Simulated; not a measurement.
# AlGaAs$_{2}$: Wannier-function calculation

The run: Wannier-function calculation of AlGaAs$_{2}$ (4 atoms in the cell). Method and program: maximally localised Wannier functions of r2SCAN bands, plane waves, PAW, no spin polarisation.

The structure was built on a prototype by a generator; it need not be a known phase. The geometry comes from this level: r2SCAN. It belongs to a series of runs on one base structure; here: anion p.

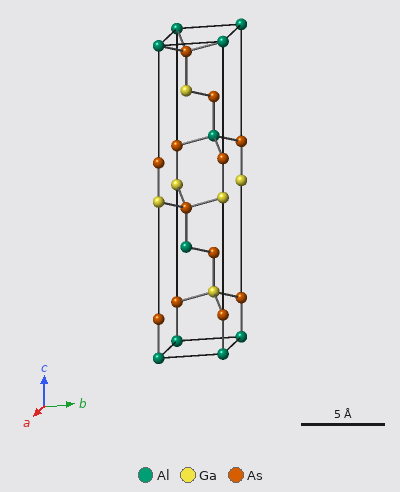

The structure (ball-and-stick view of the cell 3 times as large as that of the calculation, set on its symmetry axes, seen slightly off an axis). Near neighbours in the crystal (not all of them lie inside the picture): Al has 4 As at 2.45 to 2.46 Å; Ga has 4 As at 2.46 Å; As has 3 Al at 2.45 Å and 1 Ga at 2.46 Å; As has 1 Al at 2.46 Å and 3 Ga at 2.46 Å.

Summary

| quantity | value |
| --- | --- |
| outcome | converged |
| space group (tolerance 0.01 Å) | R3m (160) |
| electrons treated | 46 |
| free energy | −14061.9753 eV |
| total spread of the Wannier functions | 19.235 Å² |
| Fermi energy | 6.951 eV |
| gap on the k-point mesh | 1.34 eV |
| hardware | 4 threads of Arm Neoverse N1, 98 GiB of memory available, shared host |
| wall time | 23 s (CPU time 86 s) |
| peak memory | 0.7 GiB |

Input file
```yaml
crystal:
  lattice:
    - [2.0066904829, 1.1585632905, 6.5457005996]
    - [-2.0066904829, 1.1585632905, 6.5457005996]
    - [0.0, -2.317126581, 6.5457005996]
  atoms:
    - { symbol: Al, position: [1.0003262827, 0.0003262827, 0.0003262827] }
    - { symbol: Ga, position: [0.4998281803, 0.4998281803, 0.4998281803] }
    - { symbol: As, position: [0.3747295485, 0.3747295485, 0.3747295485] }
    - { symbol: As, position: [0.8751159884, 0.8751159884, 0.8751159884] }
kpoints:
  mp_grid: { grid: [6, 6, 6] }
  band_path:
    path:
      - [[0.0, 0.0, 0.0], [-0.5, -0.5, -0.5], [-0.5, -0.1875517395201, -0.8124482604799]]
      - [[-0.1875517395201, 0.1875517395201, -0.5], [1.905364610448e-16, 4.917847520195e-17, -0.5], [0.0, 0.0, 0.0], [2.615569407188e-16, 0.34377586976, -0.34377586976]]
      - [[-0.34377586976, 1.482940535441e-17, -0.65622413024], [-0.5, -4.300103543891e-17, -0.5], [0.0, 0.0, 0.0]]
    npoints: 10
hamiltonian:
  xc: r2scan
scf:
  occupations: { method: fixed }
  n_extra_bands: 6
output:
  forces: false
  stress: false
  eigenvalues: true
  wannier:
    kmesh: [6, 6, 6]
    projections: [{ species: As, l: p, shell: 4 }]
    minimise: true
    write_hr: true
    conv_tol: 1.0e-08
    max_iter: 3000
  write_density: true
  write_potential: true
  elf: true
  volumetric_format: npy
```

File wannier.win
```
! dft wannier90 interface
! projections by site (counted from 0) and shell: 2 4P, 3 4P
! states of the run's bands (counted from 1): 18-23
! their least projectability: 0.5788
num_bands = 6
num_wann  = 6
num_iter  = 2000
conv_tol = 1e-8
conv_window = 5
guiding_centres = true
ws_search_size = 3 2 2
write_hr = true

begin unit_cell_cart
Ang
       2.0066904829150904        1.158563290491288             6.5457005996
      -2.0066904829150904        1.158563290491288             6.5457005996
                      0.0      -2.3171265809825745             6.5457005996
end unit_cell_cart

begin atoms_frac
Al              1.0003262827             0.0003262827             0.0003262827
Ga              0.4998281803             0.4998281803             0.4998281803
As              0.3747295485             0.3747295485             0.3747295485
As              0.8751159884             0.8751159884             0.8751159884
end atoms_frac

mp_grid = 6 6 6
```

Launched with:
```bash
dft run input.yaml --threads 4 --pin off --max-ram 3686MiB --backend cpu --events-out ev --progress --plain --runs-dir out
```

Log
```
basis.fft_grid_basis auto: the FFT boxes are laid along the combinations [[1, -1, 0], [0, 1, 0], [0, -1, 1]] of the cell's own vectors, 4.013, 6.944 and 4.013 Å long. The dense box has 30×54×30 points. Along the cell's own vectors, as sized, it would have 54×54×54, 3.24 times as many. Of the 6 symmetry operations that the crystal satisfies within crystal.symmetry.tolerance (time reversal apart; of a slab, those that keep its plane) the dense box along the cell's own vectors carries 6, and the one as laid loses 4 of those. basis.fft_grid_basis: typed keeps the cell's own vectors: state it where this run's energies or levels are differenced outside the engine with another run's, or held beside a run that keeps those vectors. Those combinations have planes normal to reciprocal vector 3, as the cell's own vectors have. Each planar average written beside output.write_density, output.write_potential has a row for each plane of the box: 30. The volumetric files lie along those combinations, not along the cell's own vectors: a cube or XSF file states them, and fields.json those of NumPy files.
scf.n_extra_bands = 6 over 23 filled bands (N_el = 46.0): the run solves 29 bands
Engine: dft, aarch64-unknown-linux-gnu
Pseudopotentials: kind: paw
Pseudopotential: Al, paw, valence charge 3, recommended cutoff 500 eV (meta_gga), Al.paw
Pseudopotential: Ga, paw, valence charge 13, recommended cutoff 500 eV (meta_gga), Ga.paw
Pseudopotential: As, paw, valence charge 15, recommended cutoff 500 eV (meta_gga), As.paw
Functional definition: r2SCAN
  parameter k0 = 0.174
  parameter k1 = 0.065
  parameter a1 = 4.9479
  exchange = r2scan_x(k0 = k0, k1 = k1, a1 = a1)
  correlation = r2scan_c
Crystal: 4 atoms, lattice volume = 91.308 Å³
Basis set: ecut = 500 eV, 2345 PW (Γ), FFT grids on a1−a2, a2, −a2+a3, exchange–correlation on 120×216×120 points (64 copies of the dense FFT grid, shifted against one another)
Bands: 29, of which v1, the nominal top of the filled ones, is band 23 counted from 1 (22 counted from 0)
Symmetry: 6 space group operations
Space group: R3m (ITA 160), of the structure as read, at distance tolerance 4.5e-5 Å
k-points: 32 of 216 (time reversal used)
Non-local potential: Al, projectors of the file, l = 0: 2, l = 1: 2, l = 2: 1
Non-local potential: Ga, projectors of the file, l = 0: 2, l = 1: 2, l = 2: 3, l = 3: 1
Non-local potential: As, projectors of the file, l = 0: 2, l = 1: 2, l = 2: 3, l = 3: 1
PAW form: soft (Blöchl's): semilocal exchange-correlation on the pseudo side does not see the compensation charge
PAW frozen core: Al, regenerated for the run's functional (the file was generated under x = pbe(κ = 0.804, μ = 0.2195149727645171), c = pbe(β = 0.06672455060314922))
PAW frozen core: Ga, regenerated for the run's functional (the file was generated under x = pbe(κ = 0.804, μ = 0.2195149727645171), c = pbe(β = 0.06672455060314922))
PAW frozen core: As, regenerated for the run's functional (the file was generated under x = pbe(κ = 0.804, μ = 0.2195149727645171), c = pbe(β = 0.06672455060314922))
PAW one-centre angular grid: Al, 302 points (default); XC on 160 Gauss nodes
PAW one-centre angular grid: Ga, 590 points (default); XC on 160 Gauss nodes
PAW one-centre angular grid: As, 590 points (default); XC on 160 Gauss nodes
Initial density: superposition of atomic densities (neutral atoms: chi_scale 0, normalization atom), corrected by the library's trained network
Initial wavefunctions: pseudopotential atomic-orbital guess
Functional: x = r2scan, c = r2scan; τ floored in thin density (d = 2e-4 eV/Å³)
SCF iter   1: F=—  HF=-14061.947129 eV  |F-HF|=—  |Δ(HF+E_count)|=         —  Δρ=6.17e-3  dr2=2.55e-2  dr2_τ=1.32e-2  ethr=1.77e-3  ⟨swp⟩=5.0  Hψ=3377  notcnv=0  defer=126
preconditioner: auto → Resta (q_TF=auto, 2.434 Å⁻¹)  ε∞=3.1  [insulator: Δε(μ)=1.262 eV  Ē_g=13.743 eV  n_scr=28 (ndim 8)  ℏωp=19.8 eV  f_vac=0.039  ε∞_Penn≈3.1]
SCF iter   2: F=—  HF=-14061.976048 eV  |F-HF|=—  |Δ(HF+E_count)|=   2.89e-2  Δρ=2.06e-3  dr2=4.72e-3  dr2_τ=5.92e-5  ethr=5.55e-5  ⟨swp⟩=2.8  Hψ=2028  notcnv=0  defer=128
SCF iter   3: F=—  HF=-14061.975350 eV  |F-HF|=—  |Δ(HF+E_count)|=   6.98e-4  Δρ=1.53e-3  dr2=1.75e-3  dr2_τ=1.32e-5  ethr=1.03e-5  ⟨swp⟩=2.0  Hψ=1364  notcnv=0  defer=128
SCF iter   4: F=—  HF=-14061.975264 eV  |F-HF|=—  |Δ(HF+E_count)|=   8.63e-5  Δρ=2.49e-4  dr2=4.94e-5  dr2_τ=1.78e-6  ethr=3.81e-6  ⟨swp⟩=2.3  Hψ=1442  notcnv=0  defer=128
SCF iter   5: F=—  HF=-14061.975252 eV  |F-HF|=—  |Δ(HF+E_count)|=   1.15e-5  Δρ=1.24e-4  dr2=1.26e-5  dr2_τ=2.28e-7  ethr=1.07e-7  ⟨swp⟩=2.0  Hψ=1628  notcnv=0  defer=96
SCF iter   6: F=—  HF=-14061.975257 eV  |F-HF|=—  |Δ(HF+E_count)|=   4.55e-6  Δρ=3.62e-5  dr2=2.00e-6  dr2_τ=2.10e-8  ethr=2.73e-8  ⟨swp⟩=2.6  Hψ=1236  notcnv=0  defer=91
SCF iter   7: F=—  HF=-14061.975257 eV  |F-HF|=—  |Δ(HF+E_count)|=   5.61e-7  Δρ=1.05e-5  dr2=1.65e-7  dr2_τ=8.07e-10  ethr=4.35e-9  ⟨swp⟩=2.0  Hψ=1076  notcnv=0  defer=97
SCF iter   8: F=-14061.975257 eV  HF=-14061.975257 eV  |F-HF|=2.32e-9  |Δ(HF+E_count)|=   5.74e-8  Δρ=2.60e-6  dr2=8.67e-9  dr2_τ=1.41e-10  ethr=2.17e-10  ⟨swp⟩=8.6  Hψ=3646  notcnv=0
SCF 1 converged in 8 iterations: F = -14061.975257 eV  dr2 = 8.67e-9
  greatest PAW one-centre occupation: 0.999 electrons in one spin orbital (limit 2), on the As atom at site 3 (counted from 0), in its partial waves of l = 2
```

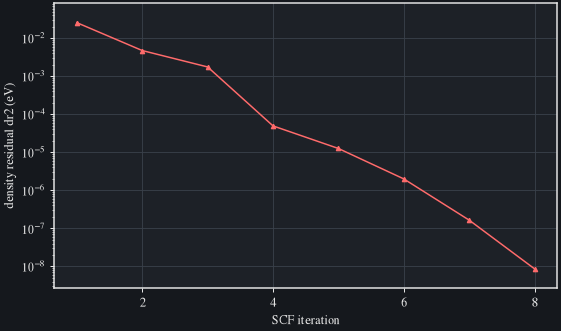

Convergence of the self-consistent field: density residual dr2 against the SCF iteration. The residual falls at every step.

```
NSCF: frozen V_eff on 73 k-points
NSCF: frozen V_eff on 34 k-points
the Wannier pass solved 34 of the 216 points of its mesh, and has the states at the others by symmetry: states obtained by the crystal's operations at points that were solved too leave a residual of 3.31e-13 eV (read by the count's bands and the next), within 5.56e-6 eV
SCF converged after 8 iterations
Free energy (F): -14061.975257 eV
Harris-Foulkes:  -14061.975257 eV  (|F-HF|=2.32e-9)
Internal energy: -14061.975257 eV  (E = F + TS)
E sigma→0 (E₀):  -14061.975257 eV
Fermi energy:    6.950688 eV
--- Per-component energies (eV) ---
  E_band       = -619.050549
  E_kinetic    = 345.264018
  E_local      = -6403.956258  (includes V_loc(G=0)·N_el)
  E_nonlocal   = -902.891831
  E_hartree    = 3289.541048
  E_xc         = -247.695130
  E_vxc        = -259.387057  (∫ρ·V_xc dr)
  E_paw        = -6173.535263  (= ΣΔE_a)
  E_vpaw       = 9.797489  (= ΣTr[D̂ρ^β])
  E_aug_tail   = -0.000050  (compensation charges beyond the density's cutoff)
  E_vtau       = 13.041635  (kinetic-family band-sum trace: ∫τ·v_τ [+ j·A + Jᵃ·Aᵃ] dr)
  E_ewald      = -3965.073797
  E_core_change = -3.627993  (= ΣΔE_core)
  E_smearing   = -0.000000  (= −TS)
  E_closure    = 0.000000  (closes the sum)
  Σ components = -14061.975257   (vs F -14061.975257, Δ=0.00e0)
--- Band table (eV; the first three rows and the last of 32) ---
  k-point 0: bands = ["-28.5098", "-28.5098", "-28.4887", "-28.4845", "-28.4845", "-28.3556", "-28.3419", "-28.3419", "-28.3228", "-28.3228", "-8.1024", "-8.0471", "-8.0471", "-7.9750", "-7.9750", "-5.7761", "-4.1066", "0.7295", "5.9047", "5.9047", "6.9352", "6.9507", "6.9507", "8.2882", "9.4021", "11.3086", "11.3086", "11.3193", "11.9741"]
  k-point 1: bands = ["-28.5098", "-28.5094", "-28.4884", "-28.4847", "-28.4845", "-28.3554", "-28.3420", "-28.3419", "-28.3228", "-28.3224", "-8.1047", "-8.0542", "-8.0402", "-7.9785", "-7.9741", "-5.4921", "-3.9364", "0.9239", "4.3446", "4.9283", "5.5952", "6.3707", "6.4789", "9.7155", "10.4412", "10.9866", "11.9971", "12.1949", "12.3758"]
  k-point 2: bands = ["-28.5099", "-28.5087", "-28.4880", "-28.4849", "-28.4845", "-28.3549", "-28.3423", "-28.3418", "-28.3228", "-28.3216", "-8.1210", "-8.0545", "-8.0280", "-7.9849", "-7.9705", "-4.7282", "-3.6209", "1.0164", "2.7005", "3.1418", "5.1411", "5.3044", "5.5217", "9.6760", "10.1460", "11.5115", "12.9821", "13.5036", "13.5799"]
  k-point 31: bands = ["-28.5098", "-28.5098", "-28.4887", "-28.4845", "-28.4845", "-28.3556", "-28.3419", "-28.3419", "-28.3228", "-28.3228", "-8.1044", "-8.0472", "-8.0472", "-7.9749", "-7.9749", "-5.2595", "-4.9497", "2.8511", "3.4928", "6.1857", "6.1857", "6.5022", "6.5022", "8.9753", "9.7906", "11.9988", "11.9988", "12.1546", "12.1546"]
Wannier search: line search 1 of at most 3000: gauge-dependent spread (as the search counts it) 0.8670599 Å², largest recent change 3.1e-1 Å² and fall left 3.9e-4 Å² against conv_tol 1.0e-8 Å², 0 stops escaped
```

File rho_z.tsv
```
# z_ang	rho[e/angstrom^3]
# format = dft-planar-average/11
# lattice	2.006690483	1.158563290	6.545700600
# lattice	-2.006690483	1.158563290	6.545700600
# lattice	0.000000000	-2.317126581	6.545700600
# sites	4
# site	13	2.006690483	1.158563290	6.552107846
# site	31	0.000000000	0.000000000	9.815176858
# site	33	0.000000000	0.000000000	7.358602291
# site	33	0.000000000	0.000000000	17.184741750
0.000000	3.200758e-1
0.231457	2.421604e-1
0.462915	2.036450e-1
0.694372	1.907507e-1
0.925830	1.926554e-1
1.157287	2.066698e-1
1.388744	2.391304e-1
1.620202	3.034943e-1
1.851659	4.115581e-1
2.083117	5.578904e-1
2.314574	7.108220e-1
2.546031	8.305120e-1
2.777489	9.055783e-1
3.008946	9.569927e-1
3.240403	9.849360e-1
3.471861	9.385568e-1
3.703318	7.850011e-1
3.934776	5.770619e-1
4.166233	4.022050e-1
4.397690	2.999434e-1
4.629148	2.597102e-1
4.860605	2.638430e-1
5.092063	3.097497e-1
5.323520	4.017338e-1
5.554977	5.296270e-1
5.786435	6.544795e-1
6.017892	7.204488e-1
6.249350	6.918768e-1
6.480807	5.817199e-1
6.712264	4.408972e-1
```

File v_z.tsv
```
# z_ang	v_es[eV]	v_tot[eV]
# format = dft-planar-average/11
# xc	r2scan
# density_cutoff_ev	2000
# datasets	Al=:simpson_from_first_knot:soft:shift=0	Ga=:simpson_from_first_knot:soft:shift=0	As=:simpson_from_first_knot:soft:shift=0
# lattice	2.006690483	1.158563290	6.545700600
# lattice	-2.006690483	1.158563290	6.545700600
# lattice	0.000000000	-2.317126581	6.545700600
# sites	4
# site	13	2.006690483	1.158563290	6.552107846
# site	31	0.000000000	0.000000000	9.815176858
# site	33	0.000000000	0.000000000	7.358602291
# site	33	0.000000000	0.000000000	17.184741750
0.000000	5.459023e0	-3.923548e0
0.231457	5.391800e0	-3.997683e0
0.462915	5.431735e0	-3.950223e0
0.694372	5.520456e0	-3.822829e0
0.925830	5.599906e0	-3.721966e0
1.157287	5.672310e0	-3.676637e0
1.388744	5.774428e0	-3.613475e0
1.620202	5.904575e0	-3.537354e0
1.851659	6.002354e0	-3.505363e0
2.083117	6.022680e0	-3.531999e0
2.314574	5.966962e0	-3.624659e0
2.546031	5.842682e0	-3.810514e0
2.777489	5.649859e0	-4.086861e0
3.008946	5.406673e0	-4.395676e0
3.240403	5.162179e0	-4.687681e0
3.471861	4.982796e0	-4.887797e0
3.703318	4.935255e0	-4.918157e0
3.934776	5.040783e0	-4.792448e0
4.166233	5.229086e0	-4.560225e0
4.397690	5.412404e0	-4.307964e0
4.629148	5.562424e0	-4.110561e0
4.860605	5.706675e0	-3.910597e0
5.092063	5.870394e0	-3.664879e0
5.323520	6.009082e0	-3.432903e0
5.554977	6.062798e0	-3.266652e0
5.786435	6.050795e0	-3.184330e0
6.017892	6.007281e0	-3.206902e0
6.249350	5.922089e0	-3.332495e0
6.480807	5.783229e0	-3.527479e0
6.712264	5.610888e0	-3.747631e0
```

File wannier.spreads.toml
```
omega_i_ang2 = 18.384934524395177
omega_d_ang2 = 0.013407252235501722
omega_od_ang2 = 0.8368999387551312
omega_total_ang2 = 19.23524171538581
least_projectability = 0.5787748026489689
b_vectors_match_mmn = true
n_iter = 34
converged = true
rejected_fitted_steps = 0

[[wannier]]
r = [-0.1424418604338532, 0.20328849666117757, 7.186569568173179]
spread = 2.925014929496001

[[wannier]]
r = [0.10396475167623294, -0.22564691167239168, 7.186539372844504]
spread = 2.9258292694429358

[[wannier]]
r = [-0.11550616880769775, 0.06673527424249767, 17.494180162701777]
spread = 3.2830384471269554

[[wannier]]
r = [0.2505410363446276, 0.2849621167738627, 16.984948182592657]
spread = 3.3349420210203107

[[wannier]]
r = [-0.1214496631793779, -0.3594478303227016, 16.984900068390168]
spread = 3.3354824662254714

[[wannier]]
r = [0.03145185921602342, 0.01842077547515716, 7.787529807742057]
spread = 3.4309345820732347

[[curvature_check]]
after_line_search = 10
omega_tilde_before_ang2 = 0.8579915126191414
krylov_steps = 28
lowest_ritz_value_ang2 = -0.13224945822579331
residual_ang2 = 3.586514501665379e-18
settled = true
first_negative_step = 3
curvature_along_ang2 = -0.12606545070571948
angle_rad = 0.2837297779454938
omega_tilde_after_ang2 = 0.851390546227602
outcome = "escaped"

[[curvature_check]]
after_line_search = 34
omega_tilde_before_ang2 = 0.850307190990633
krylov_steps = 20
lowest_ritz_value_ang2 = 0.014315653255906658
residual_ang2 = 2.9026848500984043e-11
settled = true
outcome = "no-negative-curvature"
```

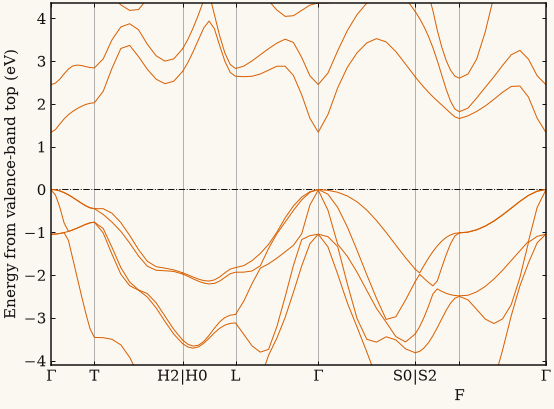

Band structure along Γ–T–H2|H0–L–Γ–S0|S2–F–Γ, with energies from the valence-band top. There is a gap of 1.34 eV on this path, direct, at Γ.

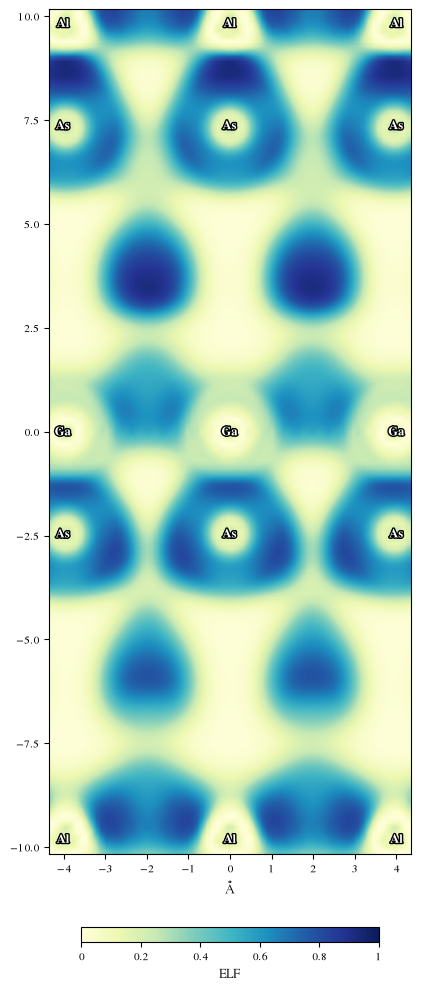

ELF on the (100) plane of the conventional cell. The section cuts through Al, Ga and As sites. Al–As (2.46 Å): the ELF is about 0.90 at the midpoint. Ga–As (2.46 Å): the ELF peaks at about 0.80 between the atoms (a shared electron pair). The fields are those of the smooth PAW valence density.

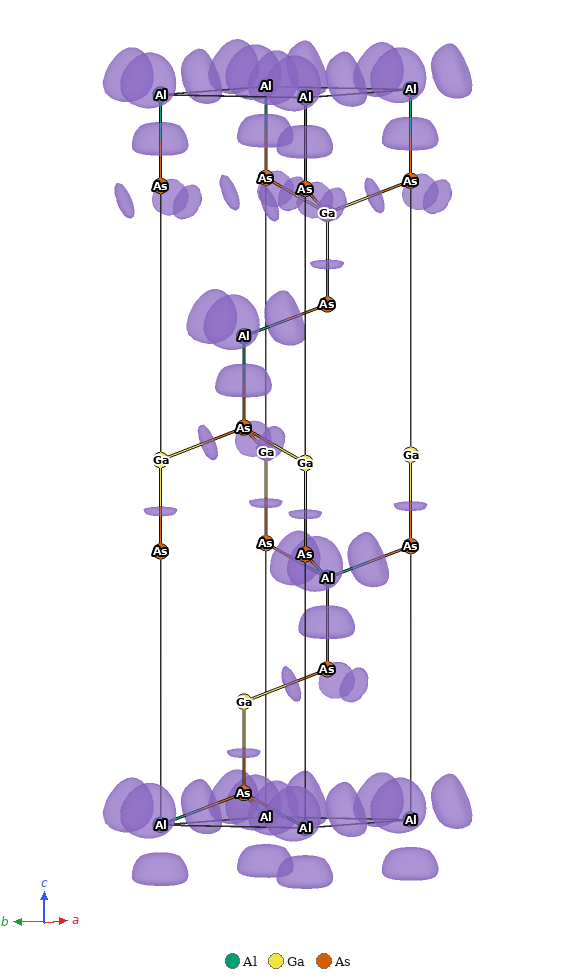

Isosurface of the electron localisation function at 0.75 (purple), seen at an oblique angle. Only the valence region is drawn (cores and ρ < 0.01 e/Å³ removed). Sticks mark near contacts. The outline is the cell set on symmetry axes. Profiles from the grid: Al–As (2.45 Å): the ELF peaks at about 0.95 between the atoms (a covalent bond).
